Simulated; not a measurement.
**WSe₃: density, localisation and related maps**

Input file:

```
crystal:
  lattice:
    - [4.8870835389, 0.0, 0.0]
    - [0.0, 4.8870835389, 0.0]
    - [0.0, 0.0, 4.8870835389]
  atoms:
    - { symbol: W, position: [0.0, 0.0, 0.0] }
    - { symbol: Se, position: [0.0, 0.0, 0.5] }
    - { symbol: Se, position: [0.0, 0.5, 0.0] }
    - { symbol: Se, position: [0.5, 0.0, 0.0] }
basis:
  ecutwfc: 420
kpoints:
  mp_grid: { grid: [10, 10, 10] }
hamiltonian:
  xc: pbesol
scf:
  occupations: { method: gaussian, width: 0.1 }
output:
  forces: true
  stress: true
  eigenvalues: true
  write_density: true
  write_potential: true
  elf: true
  volumetric_format: npy
relax:
  adjacent_minimum: "off"
  f_tol: 0.005
  max_steps: 80
  cell: { stress_tol: 0.05 }
```

Run with:

```sh
dft run input.yaml --threads 2 --pin off --max-ram 6144MiB --backend cpu --events-out ev --progress --plain --runs-dir out
```

Below, planes, directions and counts refer to the conventional cell (a = 4.89 Å, b = 4.89 Å, c = 4.89 Å, α = 90.00°, β = 90.00°, γ = 90.00°).

The fields are those of the run's last geometry, not of the input's.

Space group Pm-3m.

All numbers below come from DFT PBEsol, scalar-relativistic, plane waves, PAW.

In a PAW calculation such maps are meaningful between the atoms, not at the nuclei.

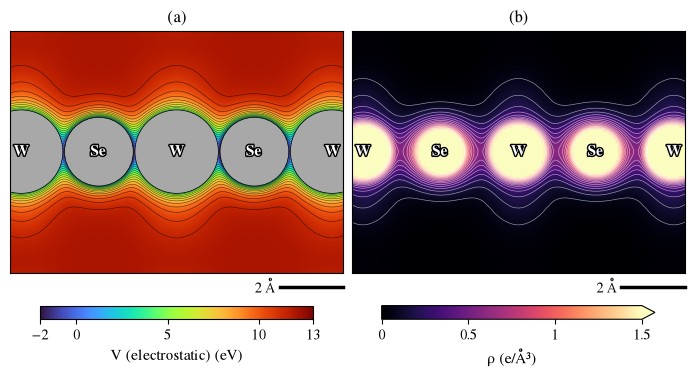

Figure 1. (a) electrostatic potential (local pseudopotential plus Hartree) felt by an electron; (b) valence electron density on the (011) plane of the conventional cell. Grey discs cover the atomic cores in the potential map.

Question: Describe what can be read from this map.

Answer: The section cuts through W and Se sites. W–Se (2.44 Å): ρ is about 0.59 e/Å³ halfway. The density dies away to nearly zero in the voids. Outside the cores the potential energy rises away from the atoms and is highest about 3.3 Å from the nearest atoms; its zero is arbitrary.

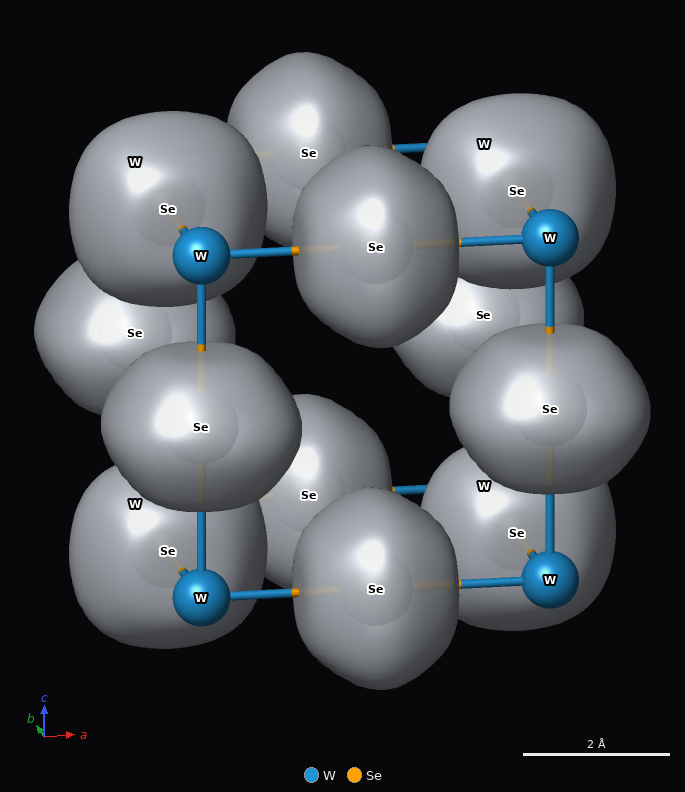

Figure 2. Isosurface of the electron localisation function at 0.6 (grey), seen slightly off an axis. Core shells and regions of very low density are left out. Sticks mark near contacts.

Question: Identify the bonds, lone pairs and shells in this picture.

Answer: The surface consists of three regions wrapped around Se (the valence shell of each), counted in one cell of 4 atoms. Regions shared between cells count once.


W–Se (2.44 Å): the ELF is about 0.40 at the midpoint.

Question: Metal or insulator at this level of theory?

Answer: It has no gap at the Fermi level in this calculation; for some compounds with open d or f shells that is a failure of the functional, or of the magnetic order tried, and not a property.

Cost: a run of the PBEsol cell relaxation behind this (4 atoms in its input) took 26 s of wall time on 2 threads of Arm Neoverse V1, with a peak memory of 0.51 GiB. The host was shared, so the time is rough. The program was a development build.
